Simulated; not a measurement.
# LiBr: response at fixed volumes

This session takes LiBr and sets out to find the volume at zero pressure and see how it responds at chosen volumes.

Program: an electronic-structure code. Level of theory: DFT LDA, scalar-relativistic, plane waves, PAW. These are calculated values, not measurements.

**1. The structure to begin with**

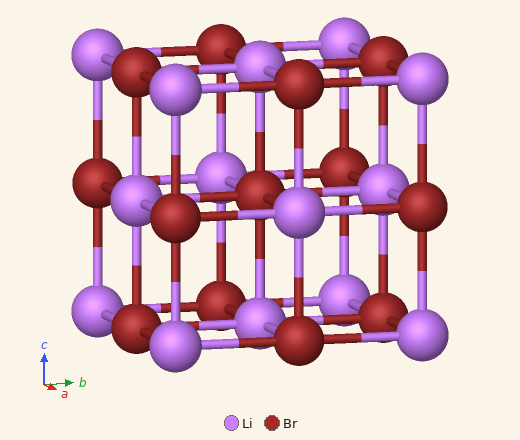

Start, viewed slightly off an axis; lithium purple, bromine red. Atoms on the faces are drawn again on the opposite ones. The cell drawn here is the conventional one.

As a file:

```
CELL_PARAMETERS angstrom
0.00000 2.72000 2.72000
2.72000 0.00000 2.72000
2.72000 2.72000 0.00000
ATOMIC_POSITIONS crystal
Li 0.00000 0.00000 0.00000
Br 0.50000 0.50000 0.50000
```

This is a trial structure built by rule; it need not be a known or stable form of this composition.

This is a trial structure, the rocksalt prototype, and another one may lie lower.

**2. Coarse point 1 of the search for the rest volume**

Input file input.yaml:

```yaml
crystal:
  lattice:
    - [0.0, 2.72, 2.72]
    - [2.72, 0.0, 2.72]
    - [2.72, 2.72, 0.0]
  atoms:
    - { symbol: Li, position: [0.0, 0.0, 0.0] }
    - { symbol: Br, position: [0.5, 0.5, 0.5] }
basis:
  ecutwfc: 420
kpoints:
  mp_grid: { grid: [6, 6, 6] }
hamiltonian:
  xc: lda
scf:
  occupations: { method: gaussian, width: 0.05 }
output:
  forces: true
  stress: true
  eigenvalues: true
```

Run with:

```bash
$ dft run input.yaml --threads 1 --pin off --max-ram 1228MiB --backend cpu --events-out ev --progress --plain --runs-dir out
```

Standard output, cut to the lines that bear on the results:

```text
[...]
SCF converged after 6 iterations
Free energy (F): -2898.656815 eV
[...]
E sigma→0 (E₀):  -2898.656815 eV
Fermi energy:    4.484492 eV
[...]
--- Forces (eV/Å), atoms counted from 1 ---
  atom   1  Li    -0.00000000     0.00000000     0.00000000
  atom   2  Br    -0.00000000    -0.00000000     0.00000000
[...]
--- Stress (GPa, compression-positive) ---
       -2.048385      -0.000000       0.000000
       -0.000000      -2.048385      -0.000000
       -0.000000      -0.000000      -2.048385
  P = ⅓ Tr σ = -2.0484 GPa (-20.484 kbar)
--- Band table (eV; the first three rows and the last of 16) ---
  k-point 0: bands = ["-41.1762", "-11.5267", "2.0876", "2.0876", "2.0876", "6.8808", "12.4939", "12.4939", "12.4939"]
[...]
```

Wall time 1.2 s (1 thread of an Arm CPU, shared host); peak memory 0.3 GiB.

**3. Coarse point 2 of the search for the rest volume**

input.yaml, as its differences from that of step 2:

```diff
@@ -2,5 +2,5 @@
   lattice:
-    - [0.0, 2.72, 2.72]
-    - [2.72, 0.0, 2.72]
-    - [2.72, 2.72, 0.0]
+    - [0.0, 2.7044344035, 2.7044344035]
+    - [2.7044344035, 0.0, 2.7044344035]
+    - [2.7044344035, 2.7044344035, 0.0]
   atoms:
```

Run with:

```bash
$ dft run input.yaml --threads 1 --pin off --max-ram 1228MiB --backend cpu --events-out ev --progress --plain --runs-dir out
```

Standard output, cut to the lines that bear on the results:

```text
[...]
SCF converged after 6 iterations
Free energy (F): -2898.664720 eV
[...]
E sigma→0 (E₀):  -2898.664720 eV
Fermi energy:    4.681991 eV
[...]
--- Forces (eV/Å), atoms counted from 1 ---
  atom   1  Li    -0.00000000     0.00000000     0.00000000
  atom   2  Br    -0.00000000     0.00000000     0.00000000
[...]
--- Stress (GPa, compression-positive) ---
       -1.620748      -0.000000       0.000000
        0.000000      -1.620748      -0.000000
        0.000000      -0.000000      -1.620748
  P = ⅓ Tr σ = -1.6207 GPa (-16.207 kbar)
--- Band table (eV; the first three rows and the last of 16) ---
  k-point 0: bands = ["-40.9983", "-11.4315", "2.2449", "2.2449", "2.2449", "7.1186", "12.6656", "12.6656", "12.6656"]
[...]
```

Run time: 1.2 s. Hardware: 1 thread of an Arm CPU, shared host; peak memory 0.3 GiB.

**4. Seeking zero pressure, try 3**

input.yaml, as its differences from that of step 3:

```diff
@@ -2,5 +2,5 @@
   lattice:
-    - [0.0, 2.7044344035, 2.7044344035]
-    - [2.7044344035, 0.0, 2.7044344035]
-    - [2.7044344035, 2.7044344035, 0.0]
+    - [0.0, 2.6550387903, 2.6550387903]
+    - [2.6550387903, 0.0, 2.6550387903]
+    - [2.6550387903, 2.6550387903, 0.0]
   atoms:
```

Run with:

```bash
$ dft run input.yaml --threads 1 --pin off --max-ram 1228MiB --backend cpu --events-out ev --progress --plain --runs-dir out
```

Standard output, cut to the lines that bear on the results:

```text
[...]
SCF converged after 6 iterations
Free energy (F): -2898.675931 eV
[...]
E sigma→0 (E₀):  -2898.675931 eV
Fermi energy:    5.347896 eV
[...]
--- Forces (eV/Å), atoms counted from 1 ---
  atom   1  Li    -0.00000000    -0.00000000    -0.00000000
  atom   2  Br    -0.00000000     0.00000000     0.00000000
[...]
--- Stress (GPa, compression-positive) ---
        0.012591       0.000000      -0.000000
        0.000000       0.012591       0.000000
       -0.000000      -0.000000       0.012591
  P = ⅓ Tr σ = 0.0126 GPa (0.126 kbar)
--- Band table (eV; the first three rows and the last of 16) ---
  k-point 0: bands = ["-40.4159", "-11.1158", "2.7729", "2.7729", "2.7729", "7.9224", "13.2345", "13.2345", "13.2345"]
[...]
```

Wall time 1.1 s (1 thread of an Arm CPU, shared host); peak memory 0.3 GiB.

Symmetry fixes shape and atoms, so only the volume is sought, on a coarse mesh:

| try | volume (Å³/atom) | pressure (GPa) |
| --- | --- | --- |
| 1 | 20.124 | -2.05 |
| 2 | 19.780 | -1.62 |
| 3 | 18.716 | 0.01 |

**5. Single point at 1.000 V0**

Input file input.yaml:

```yaml
crystal:
  lattice:
    - [0.0, 2.655, 2.655]
    - [2.655, 0.0, 2.655]
    - [2.655, 2.655, 0.0]
  atoms:
    - { symbol: Li, position: [0.0, 0.0, 0.0] }
    - { symbol: Br, position: [0.5, 0.5, 0.5] }
basis:
  ecutwfc: 420
kpoints:
  mp_grid: { grid: [8, 8, 8] }
hamiltonian:
  xc: lda
scf:
  occupations: { method: gaussian, width: 0.02 }
output:
  forces: true
  stress: true
  eigenvalues: true
  write_density: true
  write_potential: true
  elf: true
  volumetric_format: npy
```

Run with:

```bash
$ dft run input.yaml --threads 1 --pin off --max-ram 1228MiB --backend cpu --events-out ev --progress --plain --runs-dir out
```

Standard output, cut to the lines that bear on the results:

```text
Warning: RAYON_NUM_THREADS=1 ignored (pool sized by the plan → 1); use --threads N
[...]
Pseudopotentials: kind: paw
Pseudopotential: Li, paw, valence charge 3, recommended cutoff 420 eV (normal), Li.paw
Pseudopotential: Br, paw, valence charge 7, recommended cutoff 420 eV (normal), Br.paw
Functional definition: SPW92
[...]
Crystal: 2 atoms, lattice volume = 37.430 Å³
Basis set: ecut = 420 eV, 725 PW (Γ)
Bands: 9, of which v1, the nominal top of the filled ones, is band 5 counted from 1 (4 counted from 0)
Symmetry: 48 space group operations
Space group: Fm-3m (ITA 225), of the structure as read, at distance tolerance 3.3e-5 Å
k-points: 29 of 512
[...]
SCF iter   1: F=—  HF=-2898.681528 eV  |F-HF|=—  |Δ(HF+E_count)|=         —  Δρ=5.13e-3  dr2=4.25e-3  ethr=1.77e-3  ⟨swp⟩=5.0  Hψ=1920  notcnv=0
[...]
SCF iter   6: F=-2898.676553 eV  HF=-2898.676553 eV  |F-HF|=3.64e-12  |Δ(HF+E_count)|=  5.88e-10  Δρ=1.18e-6  dr2=1.48e-10  ethr=3.55e-11  ⟨swp⟩=5.9  Hψ=1316  notcnv=0
[...]
SCF converged after 6 iterations
Free energy (F): -2898.676553 eV
[...]
E sigma→0 (E₀):  -2898.676553 eV
Fermi energy:    5.347766 eV
[...]
--- Forces (eV/Å), atoms counted from 1 ---
  atom   1  Li    -0.00000000     0.00000000     0.00000000
  atom   2  Br     0.00000000     0.00000000    -0.00000000
[...]
--- Stress (GPa, compression-positive) ---
        0.001849      -0.000000       0.000000
        0.000000       0.001849      -0.000000
       -0.000000       0.000000       0.001849
  P = ⅓ Tr σ = 0.0018 GPa (0.018 kbar)
--- Band table (eV; the first three rows and the last of 29) ---
  k-point 0: bands = ["-40.4149", "-11.1163", "2.7726", "2.7726", "2.7726", "7.9228", "13.2347", "13.2347", "13.2347"]
[...]
```

Run time: 2 s. Hardware: 1 thread of an Arm CPU, shared host; peak memory 0.31 GiB.

The maps below are laid out on this run's own conventional cell (a, b, c = 5.310, 5.310, 5.310 Å).

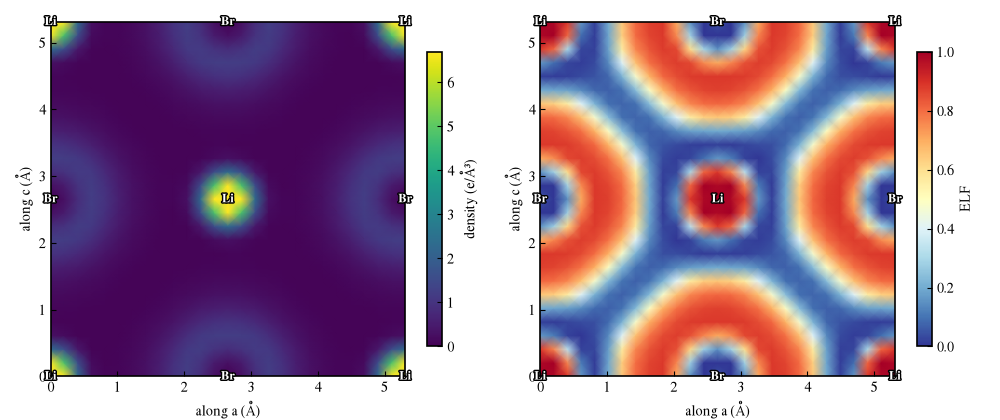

Density (left) and ELF (right) in a lattice plane of the grid's cell (edges 5.31 and 5.31 Å, at 0.000 of the third edge), which holds Li and Br. Only atoms in the plane are labelled; the density scale stops at 6.69 e/Å³. Both are smooth fields of the valence electrons: close to the nuclei they are not physical.

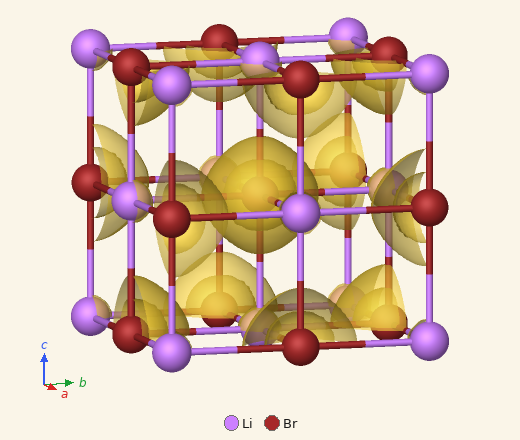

Surface of ELF = 0.83, drawn in one cell.

Outside the cores ELF peaks at 0.89 in the shell around Br, 0.9 Å from Br.

**6. A further run, with the input changed**

Input file input.yaml:

```yaml
crystal:
  lattice:
    - [0.0, 2.655, 2.655]
    - [2.655, 0.0, 2.655]
    - [2.655, 2.655, 0.0]
  atoms:
    - { symbol: Li, position: [0.0, 0.0, 0.0], spin: 2.0 }
    - { symbol: Br, position: [0.5, 0.5, 0.5] }
basis:
  ecutwfc: 420
kpoints:
  mp_grid: { grid: [8, 8, 8] }
hamiltonian:
  xc: lda
scf:
  occupations: { method: gaussian, width: 0.02 }
  max_iter: 75
output:
  forces: true
  eigenvalues: true
  stress: true
```

Run with:

```bash
$ dft run input.yaml --threads 1 --pin off --max-ram 1228MiB --backend cpu --events-out ev --progress --plain --runs-dir out
```

Standard output:

```text
Error: inconsistent input (magnetization.spin_polarized): false but per-atom `spin:`, `per_species`, `initial_magnetization`, `magnetic_field`, or `spin_locking` is set
```

Wall time 0.02 s (1 thread, shared host); peak memory 0.05 GiB.

**7. Reading the log**

Nothing was computed: the input was turned down at the start. Its message: «inconsistent input (magnetization.spin_polarized): false but per-atom `spin:`, `per_species`, `initial_magnetization`, `magnetic_field`, or `spin_locking` is set»

Starting moments are given, but spin polarisation is off.

What to do: switch spin polarisation on, or remove the moments.

**8. Elastic constants at 1.000 V0**

input.yaml, as its differences from that of step 5:

```diff
@@ -15,3 +15,3 @@
 scf:
-  occupations: { method: gaussian, width: 0.02 }
+  occupations: { method: fixed }
 output:
@@ -20,5 +20,4 @@
   eigenvalues: true
-  write_density: true
-  write_potential: true
-  elf: true
-  volumetric_format: npy
+elastic:
+  mode: relaxed_ion
+  stencil: two_point
```

Run with:

```bash
$ dft run input.yaml --threads 1 --pin off --max-ram 1228MiB --backend cpu --events-out ev --progress --plain --runs-dir out
```

Standard output, cut to the lines that bear on the results:

```text
Warning: RAYON_NUM_THREADS=1 ignored (pool sized by the plan → 1); use --threads N
[...]
Pseudopotentials: kind: paw
Pseudopotential: Li, paw, valence charge 3, recommended cutoff 420 eV (normal), Li.paw
Pseudopotential: Br, paw, valence charge 7, recommended cutoff 420 eV (normal), Br.paw
Functional definition: SPW92
[...]
Crystal: 2 atoms, lattice volume = 37.430 Å³
Basis set: ecut = 420 eV, 725 PW (Γ)
Bands: 9, of which v1, the nominal top of the filled ones, is band 5 counted from 1 (4 counted from 0)
Symmetry: 48 space group operations
Space group: Fm-3m (ITA 225), of the structure as read, at distance tolerance 3.3e-5 Å
k-points: 29 of 512
[...]
SCF iter   1: F=—  HF=-2898.681528 eV  |F-HF|=—  |Δ(HF+E_count)|=         —  Δρ=5.13e-3  dr2=4.25e-3  ethr=1.77e-3  ⟨swp⟩=5.0  Hψ=1550  notcnv=0  defer=51
[...]
  moduli (Voigt/Reuss/Hill, GPa): K = 33.31/33.31/33.31   G = 21.87/21.87/21.87   E = 53.84   ν = 0.231
  mechanically stable: yes (min eigenvalue of sym C = 22.09 GPa)
  strain η (Voigt 11):  stress-route row diagonal C_11 = 62.04 GPa, energy-path curvature d²(F+E_count+ΔE)/dδ²/Ω₀ = 62.06 GPa
         δ    σ_11 (GPa)             F (eV)   n_scf  n_hpsi   n_pw
    -2.000e-3      -0.1274       -2898.6765259       6    9718    745   relax 0 steps, max|allowed force component| 2.59e-31 eV/Å
     2.000e-3       0.1208       -2898.6765252       5    8134    746   relax 0 steps, max|allowed force component| 7.25e-30 eV/Å
  strain η (Voigt 23):  stress-route row diagonal C_44 = 22.09 GPa, energy-path curvature d²(F+E_count+ΔE)/dδ²/Ω₀ = 22.12 GPa
         δ    σ_23 (GPa)             F (eV)   n_scf  n_hpsi   n_pw
    -2.000e-3      -0.0442       -2898.6765440       6   15362    745   relax 0 steps, max|allowed force component| 4.93e-30 eV/Å
     2.000e-3       0.0442       -2898.6765440       4   11826    745   relax 0 steps, max|allowed force component| 5.28e-30 eV/Å
```

Run time: 12 s. Hardware: 1 thread of an Arm CPU, shared host; peak memory 0.36 GiB.

Derived from the tensor and the density, 3.853 g/cm³, with v_l = √((B+4G/3)/ρ), v_t = √(G/ρ), v_m = [(2/v_t³+1/v_l³)/3]^(−1/3) and Θ = (ħ/k_B)·v_m·(6π²n/V)^(1/3):

| quantity | value |
| --- | --- |
| bulk modulus B | 33.3 GPa |
| shear modulus G | 21.9 GPa |
| B/G | 1.52 |
| universal anisotropy index | 0.00 |
| sound speeds v_l, v_t | 4027, 2383 m/s |
| Debye temperature Θ | 296 K |

**9. What came out**

| quantity | value |
| --- | --- |
| reference volume V0, last point of the coarse search | 18.72 Å³/atom at 0.0 GPa |
| pressure, gap at 1.000 V0 | 0.0 GPa, 5.15 eV |
| C11, C12, C44 (relaxed-ion) | 62, 19, 22 GPa |
| B, G, E (Hill) (relaxed-ion) | 33, 22, 54 GPa |
| Poisson ratio (relaxed-ion) | 0.23 |
| Debye temperature | 296 K |
| step 6, run with starting moments (against step 5) | refused |

It is stable against strain: the least eigenvalue of C is 22 GPa. By Pugh's rule of thumb B/G = 1.52 (under 1.75) points to a brittle solid; the elastic response is close to isotropic.

These are semilocal Kohn-Sham gaps, which aren't the measured quantity. Such gaps usually fall short of the measured ones.
